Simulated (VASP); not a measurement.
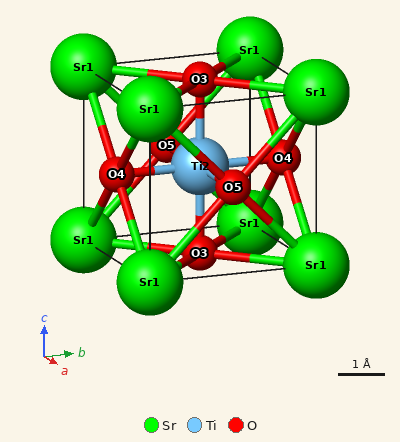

Figure 1. The input geometry of the first run (ball-and-stick view of the cell of the calculation, seen slightly off an axis; atoms are numbered from 1 in the order of the input).

# Mending a single-point calculation on SrTiO₃

System: SrTiO₃ (5 atoms in the cell).
Method of the first run: DFT, plane waves, PAW, settings varied from a PBE run (VASP 6.6.1).

The structure was built on a prototype by a generator; it need not be a known phase. Some settings of this run were made unusual or wrong on purpose. The geometry comes from this level: r2SCAN (a point of a series of strains). 

### INCAR, the first run
```
ENCUT = 520.000000
EDIFF = 1.00e-07
GGA = PE
PREC = Accurate
IBRION = -1
ISIF = 2
NBANDS = 28
NSW = 0
LASPH = .TRUE.
LCHARG = .FALSE.
LWAVE = .FALSE.
LREAL = .FALSE.
NELM = 69
ISMEAR = 1
SIGMA = 2.0
```

### KPOINTS, the first run
```
KPOINTS created by Atomic Simulation Environment
0
Gamma
6 6 6
0 0 0
```

### POSCAR, the first run
```
Sr Ti O
 1.0000000000000000
     3.9068515015636387    0.0000000000000000    0.0000000000000000
     0.0000000000000000    3.9068515015636387    0.0000000000000000
     0.0000000000000000    0.0000000000000000    3.9068515015636387
 Sr  Ti  O
   1   1   3
Cartesian
  0.0000000000000000 -0.0000000000000000  0.0000000000000000
  1.9534257507818193  1.9534257507818193  1.9534257507818193
  1.9534257507818193  1.9534257507818193 -0.0000000000000000
  1.9534257507818193  0.0000000000000000  1.9534257507818193
  0.0000000000000000  1.9534257507818193  1.9534257507818193
```

Launched with:
```bash
mpirun -np 1 vasp_std
```

Hardware: 1 CPU thread, shared host.

### OSZICAR and lines of OUTCAR (the first run)
```
N       E                     dE             d eps       ncg     rms          rms(c)
DAV:   1     0.437820359456E+03    0.43782E+03   -0.21697E+04  1120   0.159E+03
DAV:   2    -0.323953030821E+00   -0.43814E+03   -0.41599E+03  1252   0.440E+02
DAV:   3    -0.471904883149E+02   -0.46867E+02   -0.46738E+02  1488   0.140E+02
DAV:   4    -0.496965887863E+02   -0.25061E+01   -0.25003E+01  1704   0.273E+01
DAV:   5    -0.497675025966E+02   -0.70914E-01   -0.70896E-01  1528   0.392E+00    0.267E+01
DAV:   6    -0.394796738692E+02    0.10288E+02   -0.51354E+01  1568   0.640E+01    0.146E+01
DAV:   7    -0.396426078654E+02   -0.16293E+00   -0.72888E+00  1476   0.205E+01    0.110E+01
DAV:   8    -0.396040969458E+02    0.38511E-01   -0.19311E+00  1360   0.145E+01    0.435E+00
DAV:   9    -0.394781028858E+02    0.12599E+00   -0.63330E-01  1460   0.713E+00    0.115E+00
DAV:  10    -0.394858500240E+02   -0.77471E-02   -0.10647E-01  1540   0.215E+00    0.135E+00
DAV:  11    -0.394711843750E+02    0.14666E-01   -0.59910E-02  1228   0.282E+00    0.226E-01
DAV:  12    -0.394706019331E+02    0.58244E-03   -0.43135E-03  1328   0.666E-01    0.937E-02
DAV:  13    -0.394705326242E+02    0.69309E-04   -0.43932E-04  1548   0.196E-01    0.463E-02
DAV:  14    -0.394705417421E+02   -0.91179E-05   -0.51116E-05  1444   0.606E-02    0.306E-02
DAV:  15    -0.394705383773E+02    0.33648E-05   -0.42704E-05  1552   0.644E-02    0.159E-02
DAV:  16    -0.394705362628E+02    0.21145E-05   -0.86480E-06  1580   0.231E-02    0.570E-03
DAV:  17    -0.394705361093E+02    0.15348E-06   -0.12106E-06  1308   0.697E-03    0.200E-03
DAV:  18    -0.394705360643E+02    0.45000E-07   -0.20953E-07   968   0.501E-03
   1 F= -.39470536E+02 E0= -.39969078E+02  d E =0.149562E+01
[... from OUTCAR:]
   NELECT =      40.0000    total number of electrons
 E-fermi :   5.0538
  free  energy   TOTEN  =       -39.4705360643 eV
  energy  without entropy=      -40.9661604216  energy(sigma->0) =      -39.96907752
```

> What went wrong, and how is the input to be mended?

Some settings of this run were drawn to be unusual or wrong (NELM = 69; ISMEAR = 1; SIGMA = 2.0). It converged; results that depend on the unusual settings are not reference values.

A run of the same system that converges differs from this input as follows (lines with − go, lines with + come):
```diff
+SIGMA = 0.020000
+ISMEAR = -1
+NELM = 120
-NELM = 69
-ISMEAR = 1
-SIGMA = 2.0
```

### OSZICAR and lines of OUTCAR (the second run)
```
N       E                     dE             d eps       ncg     rms          rms(c)
DAV:   1     0.437791704635E+03    0.43779E+03   -0.21697E+04  1120   0.159E+03
DAV:   2    -0.539788698240E+00   -0.43833E+03   -0.41660E+03  1252   0.441E+02
DAV:   3    -0.477995755490E+02   -0.47260E+02   -0.46783E+02  1488   0.140E+02
DAV:   4    -0.503002413054E+02   -0.25007E+01   -0.24951E+01  1704   0.273E+01
DAV:   5    -0.503709835505E+02   -0.70742E-01   -0.70724E-01  1528   0.391E+00    0.266E+01
DAV:   6    -0.401484101829E+02    0.10223E+02   -0.52560E+01  1568   0.645E+01    0.147E+01
DAV:   7    -0.401585436182E+02   -0.10133E-01   -0.75116E+00  1488   0.208E+01    0.109E+01
[...]
       N       E                     dE             ncg
DAV:   1     0.115306870024E+04   -0.40426E+04      224
DAV:   2    -0.379390663595E+03   -0.15325E+04      240
DAV:   3    -0.560061793406E+03   -0.18067E+03      340
DAV:   4    -0.568428388205E+03   -0.83666E+01      288
DAV:   5    -0.568751559902E+03   -0.32317E+00      296
DAV:   6    -0.568757851940E+03   -0.62920E-02      308
DAV:   7    -0.568757921963E+03   -0.70023E-04      304
DAV:   8    -0.568757922843E+03   -0.88031E-06      272
DAV:   9    -0.568757922855E+03   -0.11668E-07      192
[... from OUTCAR:]
   NELECT =      40.0000    total number of electrons
 E-fermi :   4.6826
  free  energy   TOTEN  =       -40.0786445707 eV
  energy  without entropy=      -40.0786445707  energy(sigma->0) =      -40.07864457
```

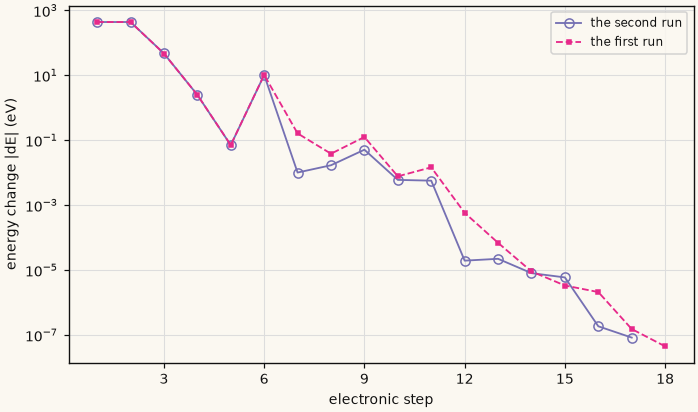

Figure 2. Convergence of the two runs: energy change |dE| against the electronic step. The second run takes 17 steps in all, and the first run takes 18.

### The two runs side by side

| quantity | the first run | the second run |
| --- | --- | --- |
| outcome | converged | converged |
| free energy per atom (eV) | −7.8941 | −8.0157 |
| energy per atom, smearing taken to zero (eV) | −7.9938 | −8.0157 |
| gap on the mesh (eV) | 1.72 | 1.85 |
| pressure (GPa) | 1.96 | 4.71 |
| largest force (eV/Å) | 0.000 | 0.000 |
| SCF iterations | 18 | 17 |
| irreducible k-points | 20 | 20 |

The energy of the second run (smearing taken to zero) is 21.9 meV per atom lower, which comes mainly from the change of smearing; a solver setting shouldn't move a converged energy. The gap on the mesh goes from 1.72 to 1.85 eV. The pressure goes from 1.96 to 4.71 GPa. The SCF takes 17 iterations against 18.

Of two timed runs behind this (inputs of 5 atoms), the shorter needed 36 s of wall time and the longer 41 s, on one MPI rank of Intel Xeon Platinum 8488C. For example: PBE single point, 36 s. The machines were shared with other jobs, which can slow a run.
